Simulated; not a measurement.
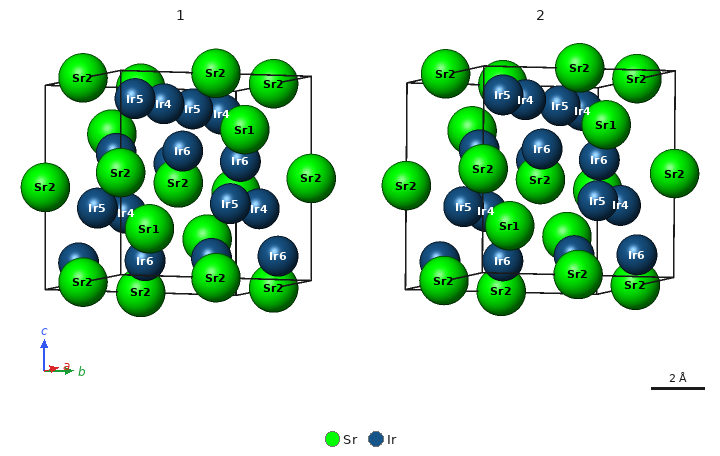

Two geometries of a crystal of SrIr2 (built on the MgCu2 type): one is the relaxed structure, the other was perturbed away from it. A spheres-only model of the conventional cell (4 times the calculation's cell), seen from a free direction. Lengths and directions refer to the drawn axes.

Theory: DFT PBE, scalar-relativistic, plane waves, PAW. Set-up: plane-wave cutoff 420 eV; k-point mesh 6 × 6 × 6; occupations gaussian; smearing width 0.05 eV; no spin polarisation.

### Which is the distorted one, and what does the distortion cost?

Structure 2 is the perturbed one. The cell is strained by +2.3 % along [2 1 2], +0.3 % along [2 −1 −2], none along the third axis (volume +2.6 %) and atoms are displaced by up to 0.21 Å (root mean square over those that move 0.12 Å) relative to the cell. No relaxation follows. It costs 41.4 meV per atom. Pressure: 0.0 GPa before, −2.2 GPa after. The principal stresses (compression positive) are −1.2 GPa along [1 2 −1], −1.8 GPa along [3 −2 −2], −3.5 GPa roughly along [2 0 3]. The largest force is 1.3 eV/Å, on an Ir atom. The forces mostly point back along the displacements (cosine −0.76). It is metallic before and after. Some distances before and after: Ir–Sr 3.211 → 2.951 to 3.462 Å, Ir–Ir 2.738 → 2.606 to 2.912 Å, Sr–Sr 3.353 → 3.320 to 3.440 Å. The space group (tolerance 0.01 Å) goes from Fd-3m (No. 227) to P1 (No. 1).

Of two timed runs behind this (PBE single point; inputs of 6 atoms), the shorter took 0.8 s of wall time and the longer 6.3 s, on 4 threads of Intel Xeon 6975P-C (Granite Rapids). Launch command: `dft run input.yaml --threads 4 --pin off --max-ram 7168MiB --backend cpu --events-out ev --progress --plain --runs-dir out`. The hosts were shared, and the program was a development build.
